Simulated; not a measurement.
# SiC (Fm-3m): a series of runs

One crystal, SiC, is run at these levels: PBE+D4, BLYP+D3(BJ), BLYP+D4, PBE; tasks: relaxation of cell and atoms, single point.

Everything below comes from runs of the program. Logs are shortened: lines on timing, memory, paths and dates and some standing lists are left out, and cuts for length are marked.

## Step 1: Starting point

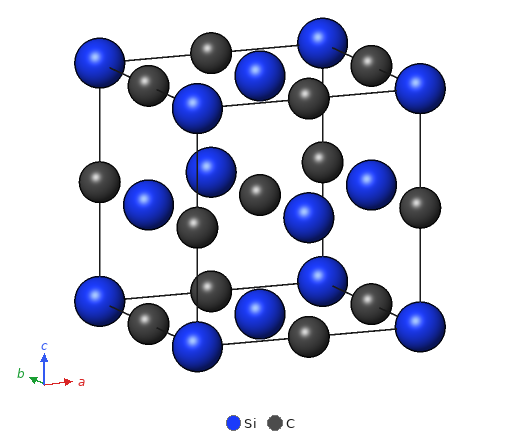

The structure, seen slightly off an axis (silicon blue, carbon dark grey).

The cell was built by a generator and needn't be a form met in nature.

## Step 2: Relaxation of cell and atoms, PBE+D4

The input, input.yaml:

```yaml
crystal:
  lattice:
    - [0.0, 2.41751191, 2.41751191]
    - [2.41751191, 0.0, 2.41751191]
    - [2.41751191, 2.41751191, 0.0]
  atoms:
    - { symbol: Si, position: [0.0, 0.0, 0.0] }
    - { symbol: C, position: [0.5, 0.5, 0.5] }
hamiltonian:
  xc: pbe
  pseudopotentials: { kind: paw }
  dispersion: d4
kpoints:
  mp_grid: { grid: [10, 10, 10] }
scf:
  occupations: { method: fermi_dirac, width: 0.05 }
output:
  forces: true
  stress: true
  eigenvalues: true
  write_density: true
  write_potential: true
  elf: true
  volumetric_format: npy
relax:
  f_tol: 0.01
  max_steps: 40
  cell: { stress_tol: 0.05 }
```

Potentials or basis: built-in PAW.

On the command line:

```
$ dft run input.yaml --threads 2 --pin off --max-ram 5632MiB --backend cpu --events-out ev --progress --plain --runs-dir out
```

The log of the run:

```text
Warning: RAYON_NUM_THREADS=2 ignored (pool sized by the plan → 2); use --threads N
Engine: dft, aarch64-unknown-linux-gnu
Pseudopotentials: kind: paw
Pseudopotential: Si, paw, valence charge 4, recommended cutoff 420 eV (normal), Si.paw
Pseudopotential: C, paw, valence charge 4, recommended cutoff 420 eV (normal), C.paw
Functional definition: PBE
  parameter kappa = 0.804
  parameter beta = 0.06672455060314922
  exchange = pbe_x(kappa = kappa, mu = beta*pi^2/3)
  correlation = pbe_c(beta = beta)
Crystal: 2 atoms, lattice volume = 28.258 Å³
Basis set: ecut = 420 eV, 537 PW (Γ), exchange–correlation on 48×48×48 points (8 copies of the dense FFT grid, shifted against one another)
Bands: 8, of which v1, the nominal top of the filled ones, is band 4 counted from 1 (3 counted from 0)
Symmetry: 48 space group operations
Space group: Fm-3m (ITA 225), of the structure as read, at distance tolerance 3.0e-5 Å
k-points: 47 of 1000
Non-local potential: Si, projectors of the file, l = 0: 2, l = 1: 2, l = 2: 2
Non-local potential: C, projectors of the file, l = 0: 2, l = 1: 2, l = 2: 1
PAW form: soft (Blöchl's): semilocal exchange-correlation on the pseudo side does not see the compensation charge
PAW one-centre angular grid: Si, 110 points (default); XC on 64 Gauss nodes
PAW one-centre angular grid: C, 110 points (default); XC on 64 Gauss nodes
Initial density: superposition of atomic densities (neutral atoms: chi_scale 0, normalization atom), corrected by the library's trained network
Initial wavefunctions: pseudopotential atomic-orbital guess
Functional: x = pbe(κ = 0.804, μ = 0.2195149727645171), c = pbe(β = 0.06672455060314922)
SCF iter   1: F=—  HF=-884.098857 eV  |F-HF|=—  |Δ(HF+E_count)|=         —  Δρ=1.98e-3  dr2=8.91e-4  ethr=1.77e-3  ⟨swp⟩=5.7  Hψ=2928  notcnv=0
preconditioner: auto → none  [metal: Δε(μ)=0.067 eV  Ē_g=10.003 eV  σ=0.050 eV  W_gap=0.31  n_scr=0 (ndim 8)  ℏωp=19.8 eV  f_vac=0.000  D(μ)=0.89/eV (n_scr^D=8)]
SCF iter   2: F=—  HF=-884.098349 eV  |F-HF|=—  |Δ(HF+E_count)|=   5.07e-4  Δρ=9.95e-4  dr2=2.50e-4  ethr=1.11e-5  ⟨swp⟩=1.7  Hψ=809  notcnv=0
SCF iter   3: F=—  HF=-884.098410 eV  |F-HF|=—  |Δ(HF+E_count)|=   6.09e-5  Δρ=2.22e-4  dr2=2.26e-5  ethr=3.12e-6  ⟨swp⟩=2.2  Hψ=529  notcnv=0
SCF iter   4: F=—  HF=-884.098409 eV  |F-HF|=—  |Δ(HF+E_count)|=   1.38e-6  Δρ=8.99e-5  dr2=3.15e-6  ethr=2.82e-7  ⟨swp⟩=1.0  Hψ=377  notcnv=0
iter 5 did not close the SCF: its close was put off for the readings that it lacked (scf_convergence_deferred on its scf_iter line)
SCF iter   5: F=-884.098408 eV  HF=-884.098408 eV  |F-HF|=1.27e-9  |Δ(HF+E_count)|=   6.35e-7  Δρ=3.75e-6  dr2=3.28e-9  ethr=3.93e-8  ⟨swp⟩=2.2  Hψ=506  notcnv=0
SCF iter   6: F=-884.098408 eV  HF=-884.098408 eV  |F-HF|=1.33e-9  |Δ(HF+E_count)|=  3.34e-10  Δρ=2.19e-6  dr2=2.01e-9  ethr=4.10e-11  ⟨swp⟩=4.6  Hψ=1763  notcnv=0
SCF 1 converged in 6 iterations: F = -884.098408 eV  dr2 = 2.01e-9
relax step   1: F+E_penalty+E_count = -884.09840816 eV  Δ(F+E_penalty+E_count) = +0.000e0 eV  max|allowed force component| = 1.052e-30 eV/Å  Δτ_max = 0.0000 Å  P = -38.546 GPa  Ω = 28.258 Å³  (6 SCF iters, dr2 threshold 1.00e-7 eV, accepted)
Crystal: 2 atoms, lattice volume = 24.323 Å³
Basis set: ecut = 420 eV, 531 PW (Γ), exchange–correlation on 48×48×48 points (8 copies of the dense FFT grid, shifted against one another)
Initial density: handed on by an earlier stage of this run
Initial wavefunctions: those handed on with the density
iter 1 solved again at ethr=2.08e-3 eV; its pass at ethr=3.10e-3 eV (dr2=1.66e-1 eV) is discarded
SCF iter   1: F=—  HF=-884.980625 eV  |F-HF|=—  |Δ(HF+E_count)|=         —  Δρ=2.19e-2  dr2=1.67e-1  ethr=2.08e-3  ⟨swp⟩=1.0  Hψ=3439  notcnv=0
preconditioner: auto → none  [metal: Δε(μ)=0.013 eV  Ē_g=11.241 eV  σ=0.050 eV  W_gap=0.07  n_scr=0 (ndim 8)  ℏωp=21.3 eV  f_vac=0.000  D(μ)=0.80/eV (n_scr^D=8)]
[... 77 lines left out ...]
Basis set: ecut = 420 eV, 331 PW (Γ), exchange–correlation on 40×40×40 points (8 copies of the dense FFT grid, shifted against one another)
Initial wavefunctions: pseudopotential atomic-orbital guess (no wavefunctions were taken with the density)
iter 1 solved again at ethr=9.81e-8 eV; its pass at ethr=3.10e-3 eV (dr2=7.85e-6 eV) is discarded
SCF iter   1: F=—  HF=-886.464599 eV  |F-HF|=—  |Δ(HF+E_count)|=         —  Δρ=4.72e-4  dr2=4.65e-6  ethr=9.81e-8  ⟨swp⟩=2.9  Hψ=3897  notcnv=0
SCF iter   2: F=—  HF=-886.464607 eV  |F-HF|=—  |Δ(HF+E_count)|=   8.13e-6  Δρ=2.35e-4  dr2=1.03e-6  ethr=5.82e-8  ⟨swp⟩=2.1  Hψ=556  notcnv=0
SCF iter   3: F=—  HF=-886.464612 eV  |F-HF|=—  |Δ(HF+E_count)|=   4.89e-6  Δρ=6.49e-5  dr2=1.99e-7  ethr=1.29e-8  ⟨swp⟩=2.6  Hψ=571  notcnv=0
SCF iter   4: F=—  HF=-886.464612 eV  |F-HF|=—  |Δ(HF+E_count)|=   2.67e-7  Δρ=4.77e-6  dr2=9.45e-10  ethr=2.48e-9  ⟨swp⟩=2.4  Hψ=551  notcnv=0
SCF iter   5: F=-886.464612 eV  HF=-886.464612 eV  |F-HF|=2.39e-12  |Δ(HF+E_count)|=   1.02e-9  Δρ=2.14e-7  dr2=1.74e-12  ethr=1.00e-12  ⟨swp⟩=3.8  Hψ=1589  notcnv=0
SCF 9 converged in 5 iterations: F = -886.464612 eV  dr2 = 1.74e-12
relax step   9: F+E_penalty+E_count = -886.46461199 eV  Δ(F+E_penalty+E_count) = +2.729e-3 eV  max|allowed force component| = 1.288e-29 eV/Å  Δτ_max = 0.0000 Å  P = -0.275 GPa  Ω = 16.276 Å³  stress off target by 2.75e-1 GPa  SCF on the basis re-selected at this cell (its energy is not comparable with the rows above)  (5 SCF iters)
basis re-selected at this cell: Δ(F+E_penalty+E_count) = +2.729e-3 eV, ΔP = -0.276 GPa vs the last step (what re-selecting the basis moved, of the pressure what is left beyond the Pulay correction that the steps carried, after the strain that the cell walked since its last selection, with what the two solves' SCF thresholds leave and, on support functions, any second-order correction that the steps lacked; it is no measure of the basis error at this ecutwfc). The dense FFT grid was sized anew with the basis: this SCF ran on 20×20×20 points, the steps before it on 24×24×24, so part of this shift can come from that change (see relax.cell in the input reference). This SCF's stress stands 2.75e-1 GPa from its target on what of the cell is left free (relax.cell.stress_tol is 5.00e-2 GPa) and its largest allowed force component is 1.29e-29 eV/Å (relax.f_tol is 1.00e-2 eV/Å): not within both, so this SCF does not close the relaxation
Crystal: 2 atoms, lattice volume = 16.258 Å³
iter 1 solved again at ethr=2.40e-7 eV; its pass at ethr=3.10e-3 eV (dr2=1.92e-5 eV) is discarded
SCF iter   1: F=—  HF=-886.464671 eV  |F-HF|=—  |Δ(HF+E_count)|=         —  Δρ=3.26e-4  dr2=1.92e-5  ethr=2.40e-7  ⟨swp⟩=1.0  Hψ=2890  notcnv=0
preconditioner: auto → none  [metal: Δε(μ)=0.141 eV  Ē_g=15.279 eV  σ=0.050 eV  W_gap=0.45  n_scr=0 (ndim 8)  ℏωp=26.0 eV  f_vac=0.000  D(μ)=0.32/eV (n_scr^D=0)]
SCF iter   2: F=—  HF=-886.464660 eV  |F-HF|=—  |Δ(HF+E_count)|=   1.07e-5  Δρ=8.16e-5  dr2=9.03e-7  ethr=2.40e-7  ⟨swp⟩=2.4  Hψ=541  notcnv=0
SCF iter   3: F=-886.464660 eV  HF=-886.464660 eV  |F-HF|=2.96e-9  |Δ(HF+E_count)|=   2.93e-7  Δρ=2.07e-5  dr2=3.62e-8  ethr=2.36e-9  ⟨swp⟩=8.9  Hψ=2587  notcnv=0
SCF 10 converged in 3 iterations: F = -886.464660 eV  dr2 = 3.62e-8
relax step  10: F+E_penalty+E_count = -886.46466005 eV  Δ(F+E_penalty+E_count) = -4.806e-5 eV  max|allowed force component| = 2.021e-30 eV/Å  Δτ_max = 0.0000 Å  P = -0.002 GPa  Ω = 16.258 Å³  energy of the carried Pulay correction = +3.285e-5 eV  (3 SCF iters, dr2 threshold 1.89e-7 eV, accepted)
iter 1 solved again at ethr=1.80e-8 eV; its pass at ethr=3.10e-3 eV (dr2=1.44e-6 eV) is discarded
SCF iter   1: F=—  HF=-886.464644 eV  |F-HF|=—  |Δ(HF+E_count)|=         —  Δρ=2.08e-5  dr2=3.63e-8  ethr=1.80e-8  ⟨swp⟩=3.1  Hψ=3985  notcnv=0
preconditioner: auto → none  [metal: Δε(μ)=0.141 eV  Ē_g=15.278 eV  σ=0.050 eV  W_gap=0.45  n_scr=0 (ndim 8)  ℏωp=26.0 eV  f_vac=0.000  D(μ)=0.33/eV (n_scr^D=0)]
SCF iter   2: F=—  HF=-886.464639 eV  |F-HF|=—  |Δ(HF+E_count)|=   5.12e-6  Δρ=1.07e-5  dr2=9.23e-9  ethr=4.53e-10  ⟨swp⟩=2.0  Hψ=503  notcnv=0
SCF iter   3: F=—  HF=-886.464639 eV  |F-HF|=—  |Δ(HF+E_count)|=  5.44e-10  Δρ=9.38e-7  dr2=1.42e-10  ethr=1.15e-10  ⟨swp⟩=2.0  Hψ=555  notcnv=0
SCF iter   4: F=-886.464639 eV  HF=-886.464639 eV  |F-HF|=2.05e-12  |Δ(HF+E_count)|=  3.77e-11  Δρ=2.77e-7  dr2=3.95e-12  ethr=1.00e-12  ⟨swp⟩=5.4  Hψ=1480  notcnv=0
SCF 11 converged in 4 iterations: F = -886.464639 eV  dr2 = 3.95e-12
relax step  11: F+E_penalty+E_count = -886.46463855 eV  Δ(F+E_penalty+E_count) = +2.151e-5 eV  max|allowed force component| = 1.841e-30 eV/Å  Δτ_max = 0.0000 Å  P = -0.004 GPa  Ω = 16.258 Å³  stress off target by 4.40e-3 GPa  SCF on the basis re-selected at this cell (its energy is not comparable with the rows above)  (4 SCF iters)
basis re-selected at this cell: Δ(F+E_penalty+E_count) = +2.151e-5 eV, ΔP = -0.003 GPa vs the last step (what re-selecting the basis moved, of the pressure what is left beyond the Pulay correction that the steps carried, after the strain that the cell walked since its last selection, with what the two solves' SCF thresholds leave and, on support functions, any second-order correction that the steps lacked; it is no measure of the basis error at this ecutwfc). This SCF's stress stands 4.40e-3 GPa from its target on what of the cell is left free (relax.cell.stress_tol is 5.00e-2 GPa) and its largest allowed force component is 1.84e-30 eV/Å (relax.f_tol is 1.00e-2 eV/Å): within both
SCF converged after 4 iterations
Free energy (F): -886.464639 eV
Harris-Foulkes:  -886.464639 eV  (|F-HF|=2.05e-12)
Internal energy: -886.461867 eV  (E = F + TS)
E sigma→0 (E₀):  -886.463253 eV
Entropy (-TS):   -0.002771 eV (-1.386 meV/atom)
Fermi energy:    14.467225 eV
--- Per-component energies (eV) ---
  E_band       = 57.000380
  E_kinetic    = 140.883000
  E_local      = -51.737405  (includes V_loc(G=0)·N_el)
  E_nonlocal   = 49.795439
  E_hartree    = 19.347352
  E_xc         = -106.987181
  E_vxc        = -111.552932  (∫ρ·V_xc dr)
  E_paw        = -611.866182  (= ΣΔE_a)
  E_vpaw       = -9.082442  (= ΣTr[D̂ρ^β])
  E_aug_tail   = 0.000011  (compensation charges beyond the density's cutoff)
  E_ewald      = -325.110222
  E_disp       = -0.786680  (pairwise vdW)
  E_smearing   = -0.002771  (= −TS)
  E_closure    = 0.000000  (closes the sum)
  Σ components = -886.464639   (vs F -886.464639, Δ=0.00e0)
--- Forces (eV/Å), atoms counted from 1 ---
  atom   1  Si    -0.00000000     0.00000000    -0.00000000
  atom   2  C      0.00000000    -0.00000000    -0.00000000
  max |Σ_I F_I| component: 3.42e-30 eV/Å
--- Stress (GPa, compression-positive) ---
       -0.004404       0.000000       0.000000
        0.000000      -0.004404       0.000000
        0.000000      -0.000000      -0.004404
  P = ⅓ Tr σ = -0.0044 GPa (-0.044 kbar)
--- Band table (eV; the first three rows and the last of 47) ---
  k-point 0: bands = ["-4.2322", "14.4686", "14.4686", "14.4686", "22.2986", "23.4058", "23.4058", "23.4058"]
  k-point 1: bands = ["-3.9857", "13.1809", "14.3156", "14.3156", "22.3466", "23.5048", "23.7583", "23.7583"]
  k-point 2: bands = ["-3.2503", "10.4397", "13.9758", "13.9758", "21.5301", "22.7321", "22.7321", "24.8675"]
  k-point 46: bands = ["3.4347", "5.7253", "7.2082", "7.5030", "18.4112", "22.2446", "23.4862", "26.3240"]
--- Relaxed structure (9 steps of the walk, 9 accepted, 2 SCFs on fresh bases) ---
  F+E_penalty+E_count = -886.46463855 eV   max|allowed force component| = 1.841e-30 eV/Å   (the final SCF, on the basis selected at the relaxed cell)
  cell:  # Å, volume = 16.2580 Å³
    - [9.199534998919992e-33, 2.0106942239086885, 2.0106942239086885]
    - [2.0106942239086885, 8.671686254581152e-33, 2.0106942239086885]
    - [2.0106942239086885, 2.0106942239086885, 1.7220765167426815e-33]
  atoms:
    - { symbol: Si, position: [-9.076505941327964e-37, 4.927246082208441e-37, 9.076505941380798e-37] }
    - { symbol: C, position: [0.5, 0.5, 0.5] }
```

It took 7.4 s on 2 threads of Arm Neoverse V2, shared host; peak memory 0.28 GiB.

What came out:

| Property | Result |
| --- | --- |
| Free energy | -886.4646 eV |
| Relaxed volume | 8.13 Å³/atom |
| Relaxed cell | a = 2.844 Å, b = 2.844 Å, c = 2.844 Å, α = 60.00°, β = 60.00°, γ = 60.00° |
| Space group after relaxing | Fm-3m (No. 225) |
| Energy gained by relaxing | 1183.1 meV/atom |
| Ionic steps | 11 |
| Pressure after relaxing | 0.0 GPa |
| Band gap on the k mesh | none (metal or under the smearing width) |

The path:
```
step  energy change (eV)  largest force (eV/Å)  volume (Å³)
   1              0.0000                0.0000        28.26
   2             -0.8426                0.0000        24.32
   3             -1.7139                0.0000        20.77
   4             -2.2976                0.0000        17.58
   5             -2.3506                0.0000        15.67
   6             -2.3688                0.0000        16.32
   7             -2.3689                0.0000        16.28
   8             -2.3689                0.0000        16.28
   9             -2.3662                0.0000        16.28
  10             -2.3663                0.0000        16.26
  11             -2.3662                0.0000        16.26
```

Final structure:
```yaml
crystal:
  lattice:
    - [0.00000, 2.01069, 2.01069]
    - [2.01069, 0.00000, 2.01069]
    - [2.01069, 2.01069, 0.00000]
  atoms:
    - { symbol: Si, position: [0.00000, 0.00000, 0.00000] }
    - { symbol: C, position: [0.50000, 0.50000, 0.50000] }
```

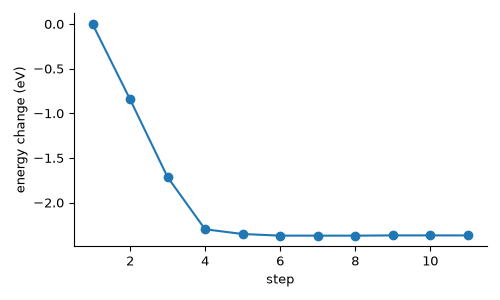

Energy along the run.

Axes a, b and c in the maps are those of the conventional cell.

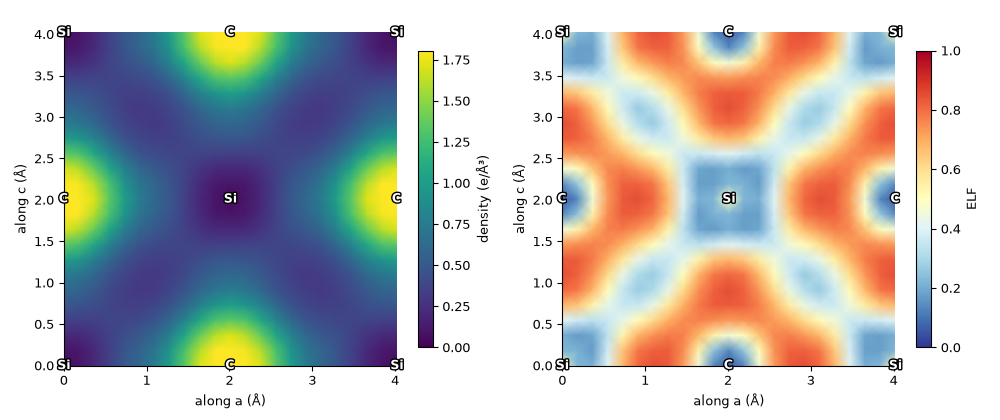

Density (left) and ELF (right) in the ac plane at y = 0.000 (fractional), which holds Si and C. Only atoms in the plane are labelled. Both are smooth pseudo-fields of the valence electrons: close to the nuclei they are not physical.

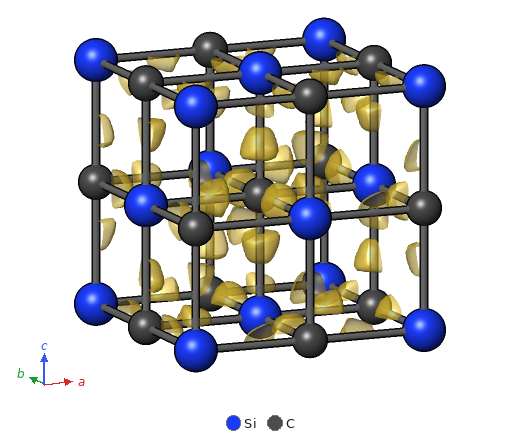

Surface of ELF = 0.79, just under the lower of the main maxima, in one cell; it is cut at the cell's faces.

The highest ELF values outside the cores: 0.85 on the C–Si line, 0.9 Å from C.

Caveat: the volume moved by over 15 % within the run, which can make the end points rough; the plane-wave basis is chosen anew once the cell has moved, so the energies of steps on either side of that aren't comparable. Zero-point motion and thermal expansion aren't in these numbers.

(Continued in part 2 of 2.)
